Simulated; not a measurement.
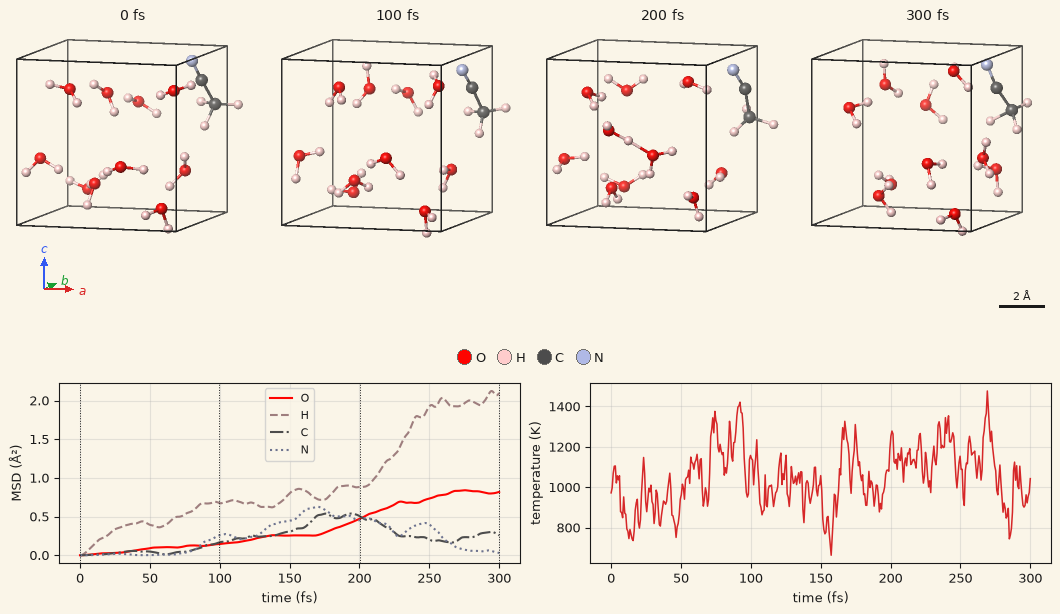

A Born-Oppenheimer molecular dynamics run of a periodic cell with 10 H2O + 1 CH3CN at 0.863 g/cm³, 300 fs long. It starts from the last geometry of an earlier run, with fresh velocities. Frames and the history of the run. The picture is a ball-and-stick view of the simulation cell, seen slightly off an axis. Atoms that leave the cell re-enter on the other side.

Theory: DFT LDA, scalar-relativistic, plane waves, PAW. Run with plane-wave cutoff 420 eV; k-point mesh 1 × 1 × 1; Fermi-Dirac smearing 0.05 eV; Langevin thermostat (NVT); set temperature 1000 K; time step 0.75 fs; friction 0.05 per fs.

**Describe the run.**

In the second half of the run the atoms are, in the root-mean-square, this far from where they began (common drift taken out): H 1.18 Å, O 0.76 Å, N 0.59 Å, C 0.58 Å. The heavy atoms stay within a fraction of a molecule's size of their starting places; so short a run doesn't tell a liquid from a solid. Bond changes: one H–O bond forms at about 46 fs; one H–O bond breaks at about 57 fs. Over the second half the temperature averages 1080 K (spread ±147 K). The potential energy still changes at the end, so equilibrium isn't shown. The potential energy in the second half lies on average 28.3 meV per atom above the first frame.

Limits of the set-up: the periodic images lie only 7.5 Å apart, so the values are limited by the cell's size.

The run took 15 min on 1 thread of Arm Neoverse V1 (shared host), peak memory 0.44 GiB.
